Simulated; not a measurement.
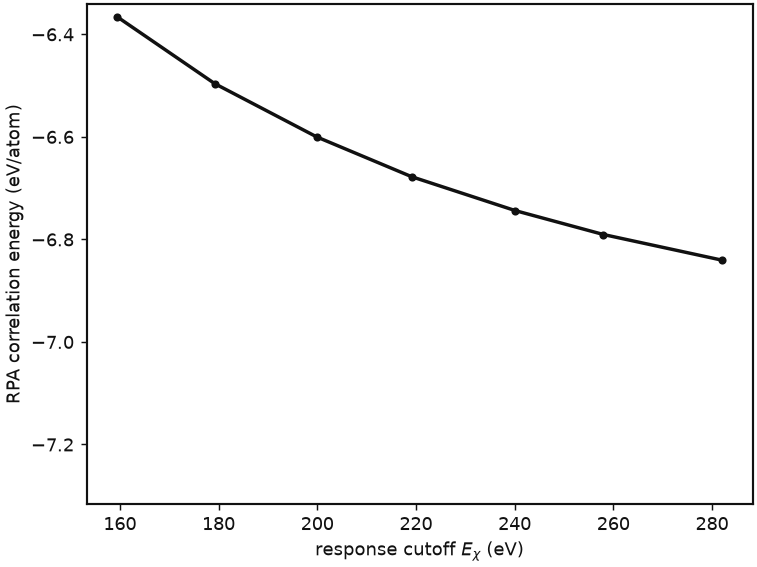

RPA correlation energy at response cutoffs from 159 to 282 eV.
System: C (Fd-3m, 2 atoms in the cell).
Method: RPA correlation and exact exchange on PBE orbitals, norm-conserving pseudopotentials; cutoff 1116 eV, 73 empty bands, 4×4×4 k-mesh.

What is the value at infinite cutoff, and how much is still missing at the largest one?

About −7.19 eV per atom by a fit through all points (−7.19 from the last two alone), at the number of bands used. The largest cutoff gives −6.84, so about 350 meV per atom (4.9 %) is still missing. The error falls as the cutoff to the power −3/2.
